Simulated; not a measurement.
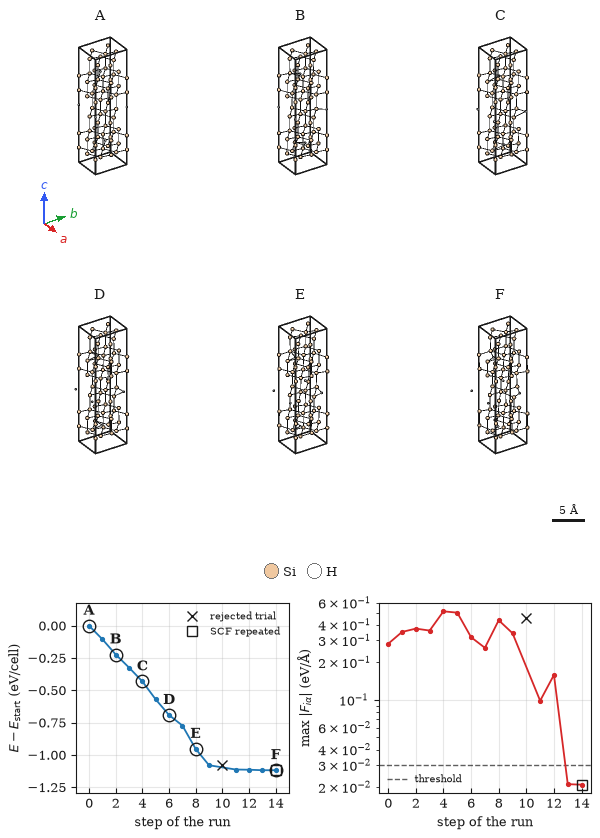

Frames of a relaxation of a defect cell of composition Si16H (cell charge +1), marked on the history of the run. A ball-and-stick model of the conventional cell (3 times the calculation's cell) (origin shifted), seen slightly off an axis. Lengths and directions refer to the drawn axes.

It is an interstitial H in diamond Si. The run was meant to prepare an end point of a later path (interstitial hop) calculation, from a guessed geometry; whether the relaxed structure still is that end point isn't judged here.

These are results of DFT PBE, scalar-relativistic, plane waves, PAW, not measurements.

The input:
```yaml
crystal:
  lattice:
    - [0.0, 5.43, 5.43]
    - [5.43, 0.0, 5.43]
    - [5.43, 5.43, 0.0]
  atoms:
    - { symbol: Si, position: [0.0, 0.0, 0.0] }
    - { symbol: Si, position: [0.125, 0.125, 0.125] }
    - { symbol: Si, position: [0.0, 0.0, 0.5] }
    - { symbol: Si, position: [0.125, 0.125, 0.625] }
    - { symbol: Si, position: [0.0, 0.5, 0.0] }
    - { symbol: Si, position: [0.125, 0.625, 0.125] }
    - { symbol: Si, position: [0.0, 0.5, 0.5] }
    - { symbol: Si, position: [0.125, 0.625, 0.625] }
    - { symbol: Si, position: [0.5, 0.0, 0.0] }
    - { symbol: Si, position: [0.625, 0.125, 0.125] }
    - { symbol: Si, position: [0.5, 0.0, 0.5] }
    - { symbol: Si, position: [0.625, 0.125, 0.625] }
    - { symbol: Si, position: [0.5, 0.5, 0.0] }
    - { symbol: Si, position: [0.625, 0.625, 0.125] }
    - { symbol: Si, position: [0.5, 0.5, 0.5] }
    - { symbol: Si, position: [0.625, 0.625, 0.625] }
    - { symbol: H, position: [0.3711596, 0.3830655, 0.3723953] }
total_charge: 1
basis:
  ecutwfc: 420.0
kpoints:
  mp_grid: { grid: [2, 2, 2] }
hamiltonian:
  xc: pbe
scf:
  occupations: { method: gaussian, width: 0.05 }
  lower_state_search: "off"
relax:
  f_tol: 0.03
  max_steps: 60
  adjacent_minimum: "off"
output:
  write_density: true
  write_potential: true
  elf: true
  volumetric_format: npy
```

Command:
```bash
dft run input.yaml --threads 1 --pin off --max-ram 3072MiB --backend cpu --events-out ev --progress --plain --runs-dir out
```

Question: What happens along the run?

Answer: After 12 accepted moves (14 points after the start) the energy has fallen by 1.118 eV per cell of the calculation. Largest force component: 0.28 eV/Å at the start, 0.021 eV/Å at the end. The line search rejected the trial step at point 10 of the run, counted from 0. 1 step only repeated the SCF at the same geometry. The atom that moves furthest is H17 (1.70 Å along [−2 −2 −1]). Largest moves by element: H 1.70 Å, Si 0.34 Å. The cell stays as it was. Near-neighbour distances that change, for instance: Si6–H17 2.680 → 1.609 Å, Si7–H17 2.328 → 1.605 Å, Si6–Si7 2.351 → 2.938 Å, Si13–H17 2.335 → 2.802 Å. New near contacts form: Si6–H17 (2.68 → 1.61 Å), Si7–H17 (2.33 → 1.61 Å). Among the angles between lasting bonds that change: Si6–Si5–Si8 109.5° → 95.2°, Si7–Si16–Si13 109.5° → 96.6°, Si1–Si4–Si7 109.5° → 98.4°. The run took 90 s on 1 thread of Intel(R) Xeon(R) Platinum 8259CL CPU @ 2.50GHz (Skylake/Cascade Lake), on a shared host, peak memory 0.62 GiB. From step 0 to 2: H17 moves most (0.38 Å), energy −0.222 eV per cell of the calculation. From step 2 to 4: H17 moves most (0.38 Å), energy −0.209 eV per cell of the calculation. From step 4 to 6: H17 moves most (0.39 Å), energy −0.260 eV per cell of the calculation. From step 6 to 8: H17 moves most (0.38 Å), energy −0.262 eV per cell of the calculation. From step 8 to 14: H17 moves most (0.35 Å), energy −0.165 eV per cell of the calculation.

Limits of the set-up: the periodic images lie only 7.7 Å apart, so the values are limited by the cell's size; the cell is charged, on a uniform background, and energies carry no finite-size correction.
